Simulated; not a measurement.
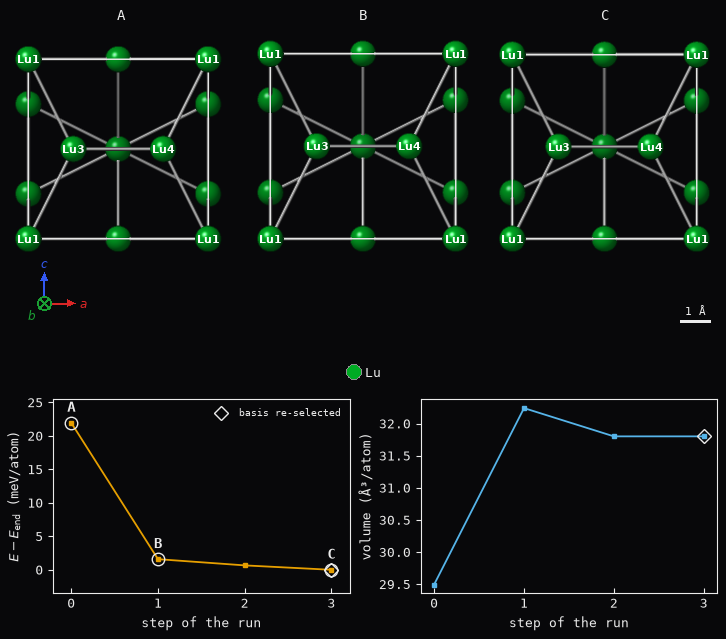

Frames of a relaxation of solid Lu (a generated structure, set up in Pm-3n), marked on the history of the run. The picture is a ball-and-stick view of the cell of the calculation, seen along the b axis.

Phase: A15.

Level of theory: DFT, revPBE, plane waves (420 eV) with PAW, scalar-relativistic. Set-up: plane-wave cutoff 420 eV; k-point mesh 4 × 4 × 4; occupations fermi dirac; smearing width 0.1 eV; no spin polarisation; cell and atoms relaxed; force threshold 0.01 eV/Å; at most 60 steps.

### Describe the path.

The energy falls by 22.0 meV per atom in 2 accepted moves (3 points after the start). All forces vanish by symmetry, so only the cell relaxes. The pressure goes from 3.22 to −0.02 GPa. At 1 point the geometry stayed and the basis and grid were re-selected for the new cell (energy shift of 0.7 meV per atom at most each time). No atom moves by more than 0.005 Å relative to the cell. The drawn cell changes as follows: a = b = c 6.179 → 6.336 Å (+2.5 %); the volume changes by +7.8 %. Near-neighbour distances that change, for instance: Lu–Lu 3.454 → 3.542 Å, Lu–Lu 3.090 → 3.168 Å. The space group stays Pm-3n (No. 223). The run took 56 s on 4 threads of Arm Neoverse N1, on a shared host, peak memory 0.95 GiB. Energy changes below include the shifts from bases selected anew. From step 0 to 1: volume +9.3 %, energy −20.4 meV per atom. From step 1 to 3: volume −1.4 %, energy −1.6 meV per atom.
